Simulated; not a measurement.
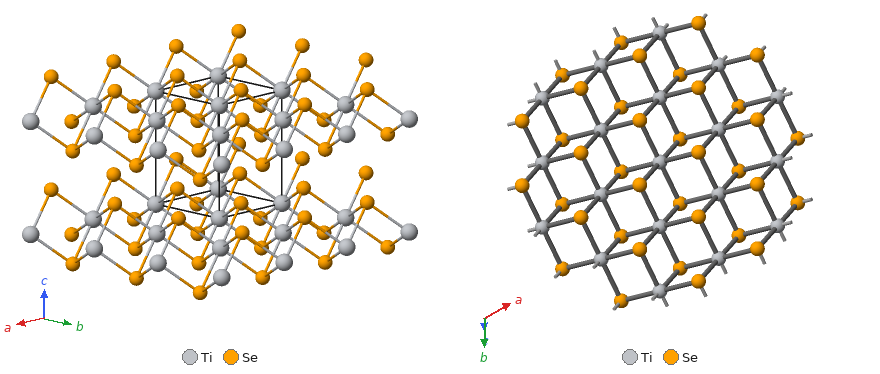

Left: the structure. Right: its underlying net. Nodes are coloured by element. One layer is drawn. Short stubs are edges that leave the cut-out.

The compound is TiSe2 (space group P-3m1, No. 164), taken as the geometry relaxed with DFT, PBE-D3(BJ), plane waves, PAW; the starting structure was generated, so it need not be a known form of this composition.

Bonds are taken as Se–Ti below 2.9 Å; no other contact counts. Simplification: prune 0- and 1-connected atoms, fold 2-connected ones into links.

The result is a binodal (3,6)-connected, two-periodic (layers) net: Se is a 3-connected node; Ti is a 6-connected node, in the ratio 2:1. It is the kgd net, known from the layers of CdI2 (1T type). The layers lie parallel to (001).

| node | links | point symbol | coordination sequence |
| --- | --- | --- | --- |
| Se | 3 | 4³ | 3 12 9 24 15 36 21 48 |
| Ti | 6 | 4⁶·6⁶·8³ | 6 6 18 12 30 18 42 24 |

The PBE-D3(BJ) relaxation behind this (3 atoms in its input) took 7.2 s (wall time) on 4 threads of Intel Xeon Platinum 8375C (Ice Lake), with a peak memory of 0.53 GiB. The host was shared, and the program was a development build.
